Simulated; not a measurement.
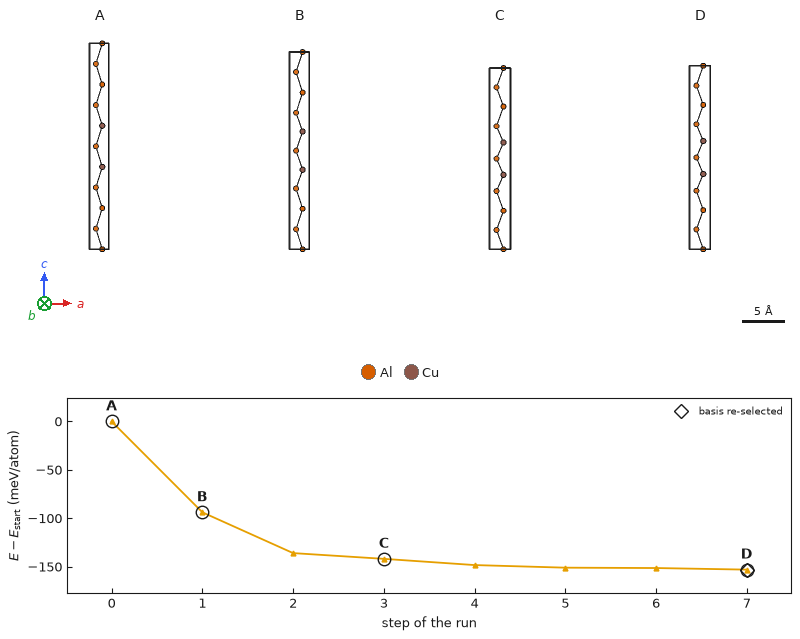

Frames of a relaxation of crystalline Al4Cu (a generated structure, set up in P-6m2) (coarse preliminary run), marked on the history of the run. Style: ball-and-stick. Shown: the cell of the calculation, along the b axis.

These are results of DFT PBE, scalar-relativistic, plane waves, PAW, not measurements.

Input
```yaml
crystal:
  lattice:
    - [2.65182224, 0.0, 0.0]
    - [-1.32591112, 2.29654543, 0.0]
    - [0.0, 0.0, 24.71495346]
  atoms:
    - { symbol: Al, position: [0.33333333, 0.66666667, 0.9] }
    - { symbol: Al, position: [0.33333333, 0.66666667, 0.1] }
    - { symbol: Al, position: [0.33333333, 0.66666667, 0.3] }
    - { symbol: Al, position: [0.33333333, 0.66666667, 0.5] }
    - { symbol: Al, position: [0.33333333, 0.66666667, 0.7] }
    - { symbol: Al, position: [0.66666667, 0.33333333, 0.0] }
    - { symbol: Al, position: [0.66666667, 0.33333333, 0.2] }
    - { symbol: Al, position: [0.66666667, 0.33333333, 0.8] }
    - { symbol: Cu, position: [0.66666667, 0.33333333, 0.4] }
    - { symbol: Cu, position: [0.66666667, 0.33333333, 0.6] }
basis:
  ecutwfc: 420
kpoints:
  mp_grid: { grid: [6, 6, 1] }
hamiltonian:
  xc: pbe
scf:
  occupations: { method: gaussian, width: 0.1 }
  lower_state_search: "off"
output:
  forces: true
  stress: true
  eigenvalues: true
relax:
  adjacent_minimum: "off"
  f_tol: 0.04
  max_steps: 70
  cell: { stress_tol: 0.4 }
```

Command:
```bash
dft run input.yaml --threads 1 --pin off --max-ram 2560MiB --backend cpu --events-out ev --progress --plain --runs-dir out
```

> What happens along the run?

The largest moves relative to the cell, 0.42 Å, are those of Al3 and Al5. Al3 goes along +c. Largest moves by element: Al 0.42 Å, Cu 0.22 Å. The volume changes by +3.6 %, with a = b 2.652 → 2.860 Å (+7.8 %), c 24.715 → 22.023 Å (−10.9 %). Near-neighbour distances that change, for instance: Al4–Cu10 2.907 → 2.578 Å, Al3–Cu9 2.907 → 2.600 Å, Al1–Al1 2.652 → 2.860 Å, Cu10–Cu10 2.652 → 2.860 Å. The space group stays P-6m2 (No. 187). After 6 accepted moves (7 points after the start) the energy has fallen by 153 meV per atom. Largest force component: 0.51 eV/Å at the start, 0.036 eV/Å at the end. The pressure goes from 5.33 to −0.02 GPa. The SCF was repeated once at an unchanged geometry on a basis and grid sized afresh for the cell, which shifted the energy by 1.6 meV per atom at most. The run took 58 s on 1 thread of Intel(R) Xeon(R) Processor @ 2.70GHz, with other jobs on the host, peak memory 0.4 GiB. Energy changes below include the shifts from bases selected anew. From step 0 to 1: Al atoms move most (0.19 Å), volume +1.6 %, energy −93.8 meV per atom. From step 1 to 3: Al atoms move most (0.28 Å), volume +4.4 %, energy −48.1 meV per atom. From step 3 to 7: Al atoms move most (0.05 Å), volume −2.3 %, energy −11.1 meV per atom.

| step | E − E(0), meV/atom | largest force component, eV/Å | pressure, GPa | volume, Å³/atom | note |
| --- | --- | --- | --- | --- | --- |
| 0 | 0.00 | 0.5133 | 5.33 | 15.051 |  |
| 1 | -93.79 | 0.4418 | 1.80 | 15.293 |  |
| 2 | -135.90 | 0.2971 | 1.78 | 15.207 |  |
| 3 | -141.84 | 0.1624 | -1.94 | 15.962 |  |
| 4 | -148.26 | 0.1081 | 0.71 | 15.475 |  |
| 5 | -150.95 | 0.1245 | -0.23 | 15.618 |  |
| 6 | -151.32 | 0.0349 | -0.18 | 15.599 |  |
| 7 | -152.96 | 0.0356 | -0.02 | 15.599 | same geometry, new basis |

Limits of the set-up: the k-point mesh may be coarse for a cell with partly filled bands.
